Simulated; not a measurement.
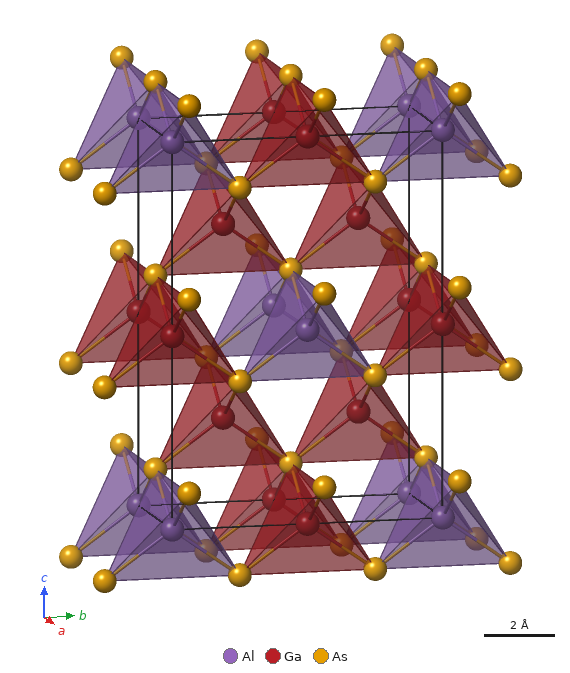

An orthographic polyhedral view of the structure, slightly off an axis. The frame is the conventional unit cell; atoms at its boundary are shown with their periodic copies. Some atoms of the next cells are drawn as well.

AlGa₃As₄, space group Amm2 (No. 38), a = 4.012 Å, b = 8.021 Å, c = 11.329 Å, α = 90.00°, β = 90.00°, γ = 90.00°. The structure was taken from a structure type filled with these elements by a generator (whether the compound takes this form wasn't checked). Earlier steps of the study, as a rule a relaxation of our own, may have changed the cell and positions, so they can lie some per cent off the listed ones. It went into a calculation with the program.

This one geometry was computed with an electronic-structure code (DFT, plane waves, PAW) at five levels of theory: PBE0, PBE, HSE06, r2SCAN and PBE with spin-orbit coupling. It was relaxed beforehand with r2SCAN.

Q: Which level gives the highest pressure at this volume, and what does that say about its equilibrium volume?

A: Highest: PBE (2.5 GPa) and PBE with spin-orbit coupling (2.5 GPa), which points to the largest equilibrium volume. Lowest, with the smallest volume: PBE0 (0.3 GPa), HSE06 (0.5 GPa) and r2SCAN (0.0 GPa). Levels within 0.5 GPa of each other can't be told apart.

Q: How does the band gap change with the level of theory?

A: PBE with spin-orbit coupling: a gap of 0.60 eV, direct; PBE: a gap of 0.70 eV, direct; r2SCAN: a gap of 1.18 eV, direct; HSE06: a gap of 1.60 eV, direct; PBE0: a gap of 2.24 eV, direct.

Q: Collect the results in a table.

A:
| level | cutoff (eV) | k-mesh of the run's cell | gap (eV) | pressure (GPa) |
| --- | --- | --- | --- | --- |
| PBE0 | 420 | 4×2×2 | 2.24 | 0.3 |
| PBE | 420 | 6×4×4 | 0.70 | 2.5 |
| HSE06 | 420 | 4×2×2 | 1.60 | 0.5 |
| r2SCAN | 500 | 6×4×4 | 1.18 | 0.0 |
| PBE with spin-orbit coupling | 420 | 6×4×4 | 0.60 | 2.5 |

Gaps are taken on the k-mesh, the band path or extra points of each run.

Timing: 5 timed runs behind this (inputs of 8 atoms) needed 7.5 to 51 s of wall time each (median 30 s), on 4 threads of Intel Xeon 6975P-C (Granite Rapids). Among them: r2SCAN single point, 7.5 s; PBE band structure, 9.5 s; PBE0 single point, 50 s; HSE06 single point, 51 s. Launch command: `dft run input.yaml --threads 4 --pin off --max-ram 6451MiB --backend cpu --events-out ev --progress --plain --runs-dir out`. Each time covers all that its run computed. The hosts were shared, so the times are rough. The program was a development build.
